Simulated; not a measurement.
Structure (in its standard cell), the geometry relaxed with DFT, RPBE, plane waves (420 eV) with PAW, scalar-relativistic; the starting structure was generated, so it need not be a known form of this composition:

```
Co
1.0
     2.36550    0.00000    0.00000
     0.00000    2.36550    0.00000
     0.00000    0.00000    2.36550
Co
1
Cartesian
  0.0000 0.0000 0.0000
```

> What does the kinematic electron diffraction pattern along [110] look like at 80 kV (B = 1 Å²)?

The spots form a rectangular net whose two shortest vectors correspond to d = 2.37 Å and 1.67 Å, 90.0° apart. They are 0 0 1 and 1 -1 0. The pattern has symmetry 2mm. No reflection of this zone is absent.

Strongest reflections with d > 0.80 Å, one of each family (|F|² from tabulated Gaussian fits of the electron scattering factors, times a small damping for the curvature of the Ewald sphere):

```csv
hkl,d (Å),I (strongest = 100)
0 0 1,2.365,100
1 -1 0,1.673,49
1 -1 1,1.366,30
0 0 2,1.183,20
1 -1 2,0.966,10
2 -2 0,0.836,5
```

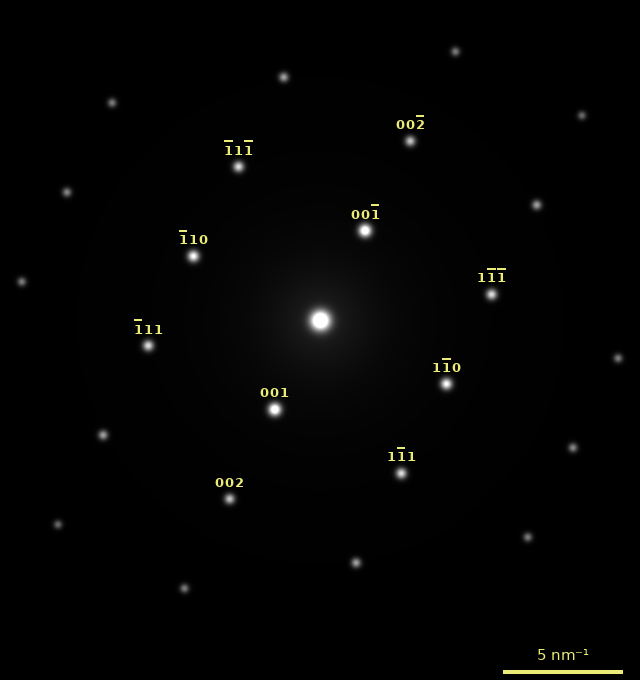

Calculated pattern, seen from the source side with [110] pointing towards the source.

The RPBE relaxation behind this took 10 s of wall time on 2 threads (processor not recorded). The program was a development build.
